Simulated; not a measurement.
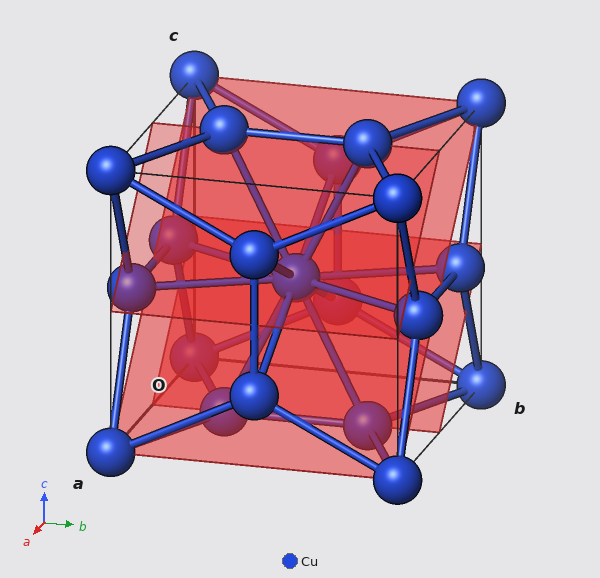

Every member of one family of equally spaced planes, hx + ky + lz = a whole number, that cuts the unit cell is shaded (one member passes through the origin O, touching the cell only at an edge or corner). Crystal: Cu, the input geometry of an electronic-structure calculation (not necessarily at equilibrium); the starting structure was generated, so it need not be a known form of this composition. All values are computed from the atomic coordinates in the standard setting (tolerance 0.002 Å).

a = 4.471 Å, b = 4.471 Å, c = 4.471 Å, α = 90.00°, β = 90.00°, γ = 90.00°.

What are the Miller indices?

Answer. (2 0 2); the opposite sign names the same planes. The member next to the origin meets the axes a at 1/2, b never, c at 1/2.

What is the spacing?

Answer. d = 1.581 Å.

Which atoms of the cell lie in these planes (within 0.03 Å)?

Answer. 4 of the 8 Cu.

Cost: the run behind this (8 atoms in its input) took 8.6 s (wall time) on 2 threads (processor not recorded). The program was a development build.
